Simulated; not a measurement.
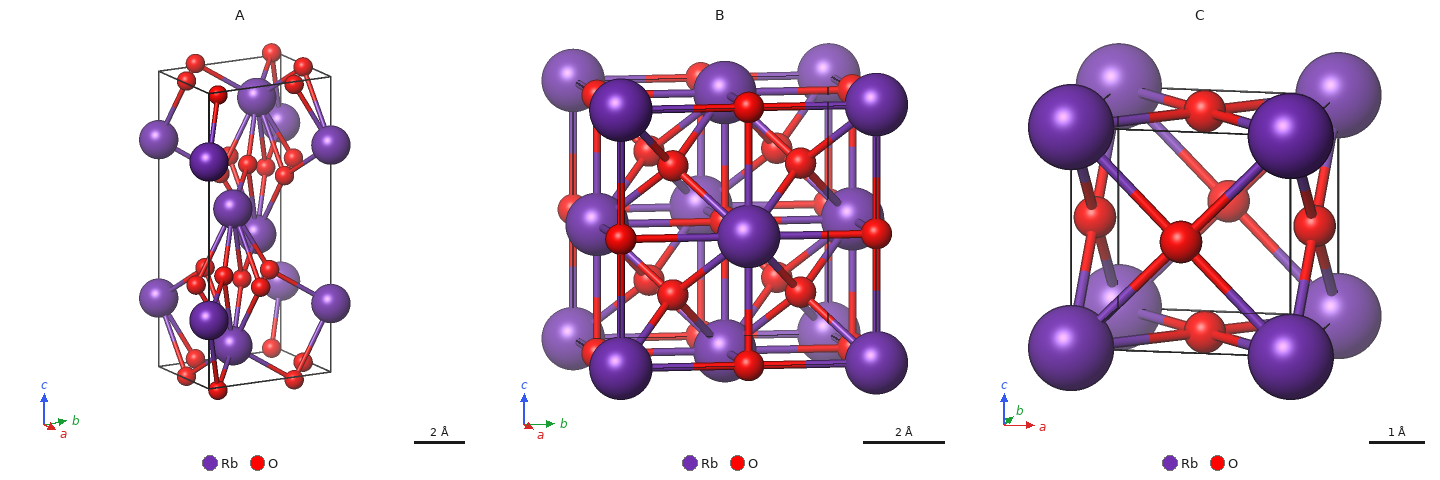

Three structures of RbO3, each relaxed to rest (conventional cells in solid outline, small ones repeated, each panel with its own scale). Method: DFT PBE, scalar-relativistic, plane waves, PAW, with collinear spins.

> Name the structure in each panel.

A: 24 atoms a cell on a rhombohedral (trigonal R) lattice, R-3m; B: D0₃ (BiF₃ or Fe₃Al type), Fm-3m; C: Cu₃Au (L1₂) type, Pm-3m.

> Rank them by energy, lowest first.

A, then B (+908 meV/atom) and C (+952 meV/atom), energies at zero smearing.

> Collect the results in a table.

| panel | structure | E − E(lowest) (meV/atom) | volume (Å³/atom) | gap (eV) |
| --- | --- | --- | --- | --- |
| A | R-3m | 0 | 22.1 | 0.44 |
| B | Fm-3m | 908 | 17.1 | metal |
| C | Pm-3m | 952 | 17.6 | metal |

Some of these may be structure types tried for this composition rather than known phases, and the most stable form need not be among them. Gaps are taken on the k-mesh, the band path or extra points of each run.

Cost: 3 timed runs behind this (PBE cell relaxation; inputs of 4 to 8 atoms) took 1.7 to 5.6 min of wall time each, on one thread of Arm Neoverse V1. The hosts were shared with other jobs. The program was a development build.
